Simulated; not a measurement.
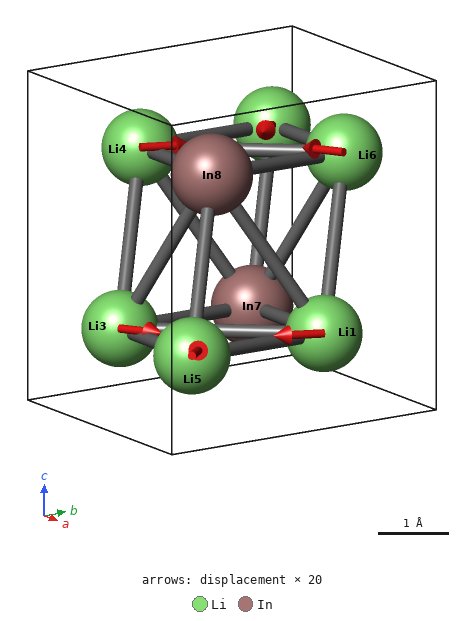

A relaxation of crystalline Li3In (built on the Ni3Sn (D0_19)_194 type). The starting structure is drawn; red arrows show the displacements (the part carried along by the change of the cell is left out), magnified 20 times.

The picture is a ball-and-stick view of the cell of the calculation, seen slightly off an axis.

Case: Ni3Sn (D0_19) type (P6_3/mmc, No. 194).

Computed with DFT PBE, scalar-relativistic, plane waves, PAW. (plane-wave cutoff 420 eV; k-point mesh 6 × 6 × 8; occupations gaussian; smearing width 0.1 eV; no spin polarisation; cell and atoms relaxed; force threshold 0.01 eV/Å; at most 80 steps)

Q: Which element moves most?

A: Lithium: up to 0.039 Å, against 0.000 Å for indium.

Q: What did the optimiser do to the structure, and how much energy did it gain?

A: The largest moves relative to the cell, 0.039 Å, are those of Li atoms. In stays in place. The volume changes by +4.9 %, with a = b 5.918 → 5.979 Å (+1.0 %), c 4.750 → 4.883 Å (+2.8 %). Among the contacts that change: Li–Li 2.965 → 3.063 Å, Li–Li 2.928 → 3.015 Å, In–Li 2.924 → 2.966 Å, Li–Li 2.953 → 2.916 Å. The space group stays P6_3/mmc (No. 194). The energy falls by 39.3 meV per cell of the calculation in 3 accepted moves (4 points after the start). The largest force component goes from 0.092 to 0.00027 eV/Å. The pressure goes from 1.13 to −0.01 GPa. The SCF was repeated once at an unchanged geometry on a basis and grid sized afresh for the cell, which shifted the energy by 0.6 meV per cell of the calculation at most. Cost: 43 s on 1 thread of Arm Neoverse V2, with other jobs on the host, peak memory 0.45 GiB.
